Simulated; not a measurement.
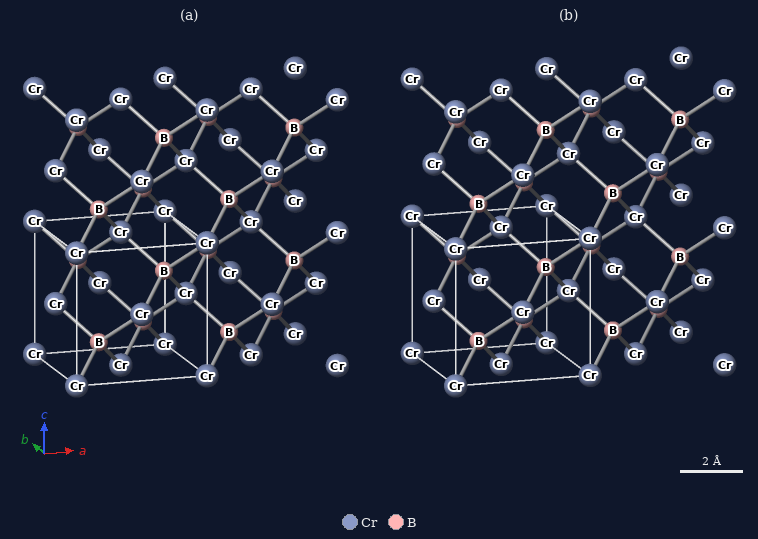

The structure of a crystal of CrB (a generated structure, set up in F-43m) (coarse preliminary run) before (left) and after (right) a relaxation, at one scale.

A ball-and-stick model of the conventional cell (4 times the calculation's cell), repeated 2 × 1 × 2 with one cell outlined, seen slightly off an axis. Lengths and directions refer to the drawn axes.

All numbers below come from DFT PBE, scalar-relativistic, plane waves, PAW. Set-up: plane-wave cutoff 420 eV; k-point mesh 6 × 6 × 6; occupations gaussian; smearing width 0.1 eV; collinear spin; cell and atoms relaxed; force threshold 0.04 eV/Å; at most 70 steps.

Q: Summarise the run.

A: The atoms keep their places relative to the cell (all moves are under 0.005 Å). The volume changes by +9.7 %, with a = b = c 4.434 → 4.574 Å (+3.1 %). Near-neighbour distances that change, for instance: B–Cr 1.920 → 1.980 Å. The space group stays F-43m (No. 216). The energy falls by 51.8 meV per atom in 3 accepted moves (4 points after the start). All forces vanish by symmetry, so only the cell relaxes. Pressure: 16.68 GPa at the start and 0.21 GPa at the end. At 1 point the geometry stayed and the basis and grid were re-selected for the new cell (energy shift of 1.5 meV per atom at most each time). The run took 27 s on 1 thread of Intel(R) Xeon(R) Processor @ 2.50GHz (Skylake/Cascade Lake), with other jobs on the host, peak memory 0.31 GiB.
